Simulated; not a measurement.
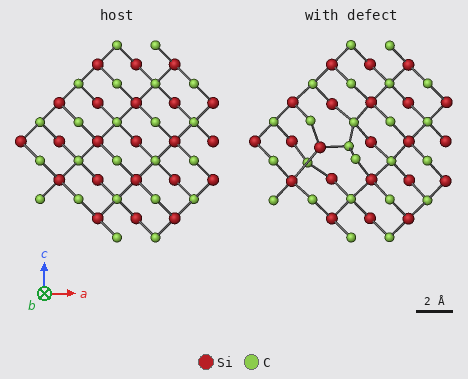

Left: perfect SiC. Right: the same region with one point defect, after relaxing the atoms in a supercell of 64 sites. The picture is a ball-and-stick view of the atoms within 6.0 Å of one point, in a slice 4.2 Å thick across the line of sight, seen along the b axis.

Level of theory: DFT, PBEsol, PAW, plane waves. (plane-wave cutoff 420 eV; k-point mesh 1 × 1 × 1; mesh shifted by (0.25, 0.25, 0.25); no spin polarisation) Fermi-Dirac smearing of 0.01 eV. A uniform background neutralises the charged cell. The axes drawn are those of the host's conventional cell.

**Which defect is it?**

An extra carbon atom is put between the host's atoms (an interstitial).

The charge state of the cell is −2.

**What does the relaxation do around it?**

The C atom starts at a place that has, in the undisturbed host, about 4 C at 1.88 to 1.89 Å, 6 Si at 2.18 Å around it and ends with 2 C at 1.55 to 1.59 Å, 1 Si at 1.73 Å. Of the host's atoms, a silicon atom moves furthest from its site, by 0.78 Å. The C atom itself moves about 1.26 Å from where it was put, the exact value depending on how a shift of the host is counted.

Limits of the set-up: the cell is charged, on a uniform background, and energies carry no finite-size correction.

Run time: the PBEsol relaxation behind this (65 atoms in its input) needed 12 s of wall time on one NVIDIA GB300 GPU, with 8 threads of Arm Neoverse V2. The machine was shared, and the program was a development build.
